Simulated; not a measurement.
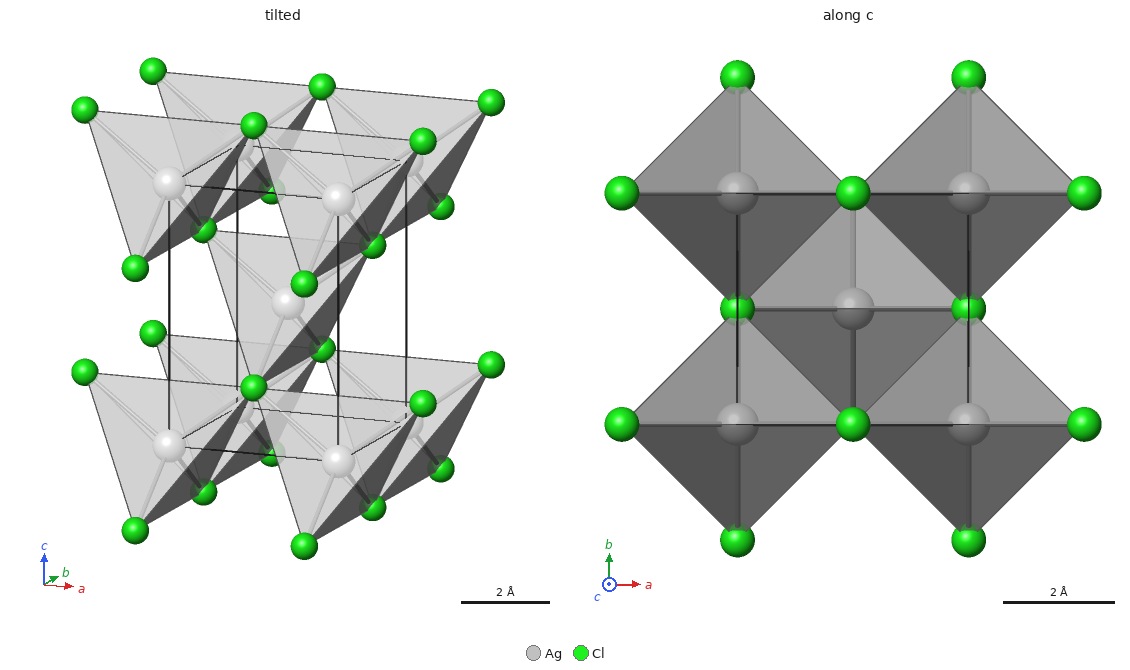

Figure: polyhedral view slightly off an axis and along the c axis. Lines trace the edges of the conventional unit cell. Some atoms of the next cells are drawn as well.

AgCl, space group I-4m2 (No. 119), a = 4.169 Å, b = 4.169 Å, c = 6.162 Å, α = 90.00°, β = 90.00°, γ = 90.00°. Starting structure: a structure type filled with these elements by a generator (whether the compound takes this form wasn't checked). The cell was then strained or its atoms displaced on purpose. It was run through an electronic-structure code as a DFT input.

This one geometry was computed with an electronic-structure code (DFT, plane waves, PAW) at three levels of theory: r2SCAN, HSE06 and PBE. It was relaxed with r2SCAN and then strained.

**How does the band gap change with the level of theory?**

PBE: a gap of 1.23 eV, direct; r2SCAN: a gap of 1.63 eV, direct; HSE06: a gap of 2.69 eV, direct.

**Collect the results in a table.**

| level | cutoff (eV) | k-mesh of the run's cell | gap (eV) | pressure (GPa) |
| --- | --- | --- | --- | --- |
| r2SCAN | 500 | 8×8×8 | 1.63 | 0.0 |
| HSE06 | 420 | 6×6×6 | 2.69 | 1.1 |
| PBE | 420 | 8×8×8 | 1.23 | 1.2 |

Gaps are taken on the k-mesh, the band path or extra points of each run.

Wall-clock times with 2 atoms in the input: PBE single point, 2.6 s; r2SCAN single point, 6.5 s; HSE06 single point, 63 s. They ran on 4 threads (processor not recorded). The times give a sense of scale, and aren't a controlled comparison. The program was a development build.
